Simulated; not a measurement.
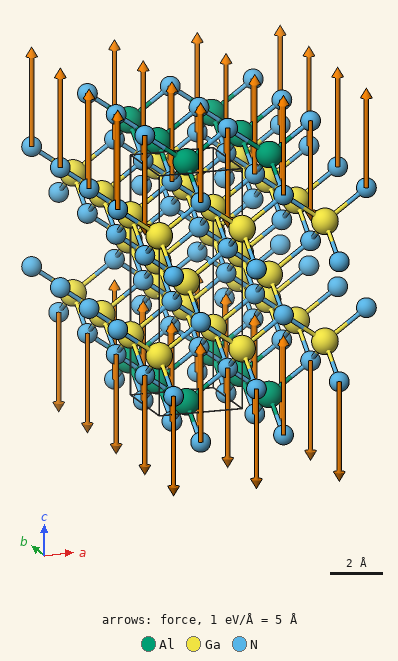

Starting geometry of a crystal of AlGa3N4 (a generated structure, set up in P-4m2) (coarse preliminary run) with the computed forces as orange arrows. Style: ball-and-stick. Shown: the cell of the calculation, repeated 2 × 3 × 1 with one cell outlined, slightly off an axis.

Level of theory: DFT PBE, scalar-relativistic, plane waves, PAW. Set-up: plane-wave cutoff 420 eV; k-point mesh 6 × 6 × 2; occupations gaussian; smearing width 0.1 eV; no spin polarisation; cell and atoms relaxed; force threshold 0.04 eV/Å; at most 70 steps.

Q: What follows when this structure is relaxed?

A: It isn't relaxed: the largest force vector, on N atoms, is 0.81 eV/Å. The final displacements follow the starting forces only in part (cosine between the two patterns 0.83). The largest moves relative to the cell, 0.072 Å, are those of N atoms. By element the largest moves are N 0.072 Å, Ga 0.041 Å. Al stays in place. The volume changes by −18.3 %, with a = b 3.413 → 3.193 Å (−6.4 %), c 9.652 → 9.007 Å (−6.7 %). Some distances before and after: Al–N 2.090 → 1.913 Å, Ga–N 2.090 → 1.965 Å. Among the angles between lasting bonds that change: Al–N–Al 109.5° → 113.2°, N–Al–N 109.5° → 113.2°. The space group stays P-4m2 (No. 115). Over 4 accepted moves (6 points after the start) the energy falls by 231 meV per atom. Largest force component: 0.81 eV/Å at the start, 0.005 eV/Å at the end. Pressure: −23.02 GPa at the start and 0.00 GPa at the end. The SCF was repeated twice at an unchanged geometry on a basis and grid sized afresh for the cell, which shifted the energy by 3.0 meV per atom at most.

The PBE cell relaxation behind this (8 atoms in its input) took 17 s of wall time on one thread of AMD EPYC 9B45 (Zen 5), with a peak memory of 0.44 GiB. Launch command: `dft run input.yaml --threads 1 --pin off --max-ram 2560MiB --backend cpu --events-out ev --progress --plain --runs-dir out`. The host was shared with other jobs. The program was a development build.
